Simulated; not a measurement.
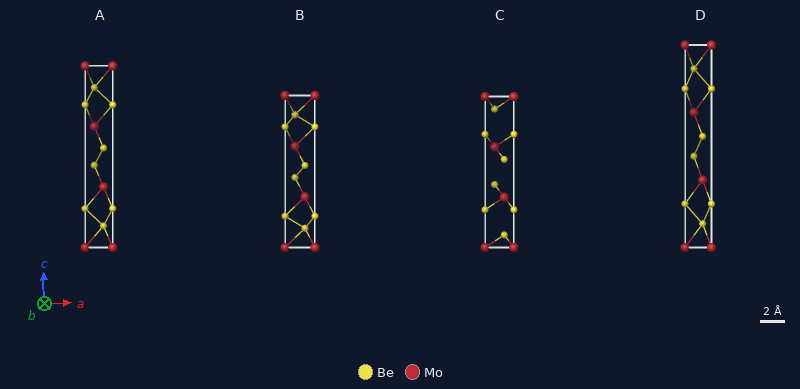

4 geometries from one relaxation of solid Be$_{2}$Mo (built on the cadmium chloride_166 type) (coarse preliminary run), in shuffled order. A ball-and-stick model of the conventional cell (3 times the calculation's cell), seen along the b axis. Lengths and directions refer to the drawn axes.

Case: cadmium chloride type (R-3m, No. 166).

These are results of DFT PBE, scalar-relativistic, plane waves, PAW, not measurements. Settings: plane-wave cutoff 420 eV; k-point mesh 6 × 6 × 6; occupations gaussian; smearing width 0.1 eV; no spin polarisation; cell and atoms relaxed; force threshold 0.04 eV/Å; at most 70 steps.

Question: Order the frames from highest to lowest energy.

Answer: C, B, A, D. They are steps 0, 3, 7, 16, at +1586 meV per atom, +203 meV per atom, +72.3 meV per atom relative to the last. The largest moves relative to the cell, 0.60 Å, are those of Be atoms. Mo stays in place. The volume changes by +12.5 %, with a = b 2.894 → 2.651 Å (−8.4 %), c 13.111 → 17.584 Å (+34.1 %). Near-neighbour distances that change, for instance: Be–Mo 1.996 → 2.571 Å, Be–Be 2.751 → 2.309 Å, Mo–Mo 2.894 → 2.651 Å. Bond angles that change, for instance: Mo–Be–Mo 92.9° → 62.1°. The space group stays R-3m (No. 166). The energy falls by 1586 meV per atom in 14 accepted moves (16 points after the start). The largest force component goes from 6.4 to 0.004 eV/Å. Pressure: 68.17 GPa at the start and −0.03 GPa at the end. At 2 points the geometry stayed and the basis and grid were re-selected for the new cell (energy shift of 20.5 meV per atom at most each time). The run took 11 s on 1 thread of INTEL(R) XEON(R) PLATINUM 8581C CPU @ 2.30GHz (Emerald Rapids), with other jobs on the host, peak memory 0.37 GiB.
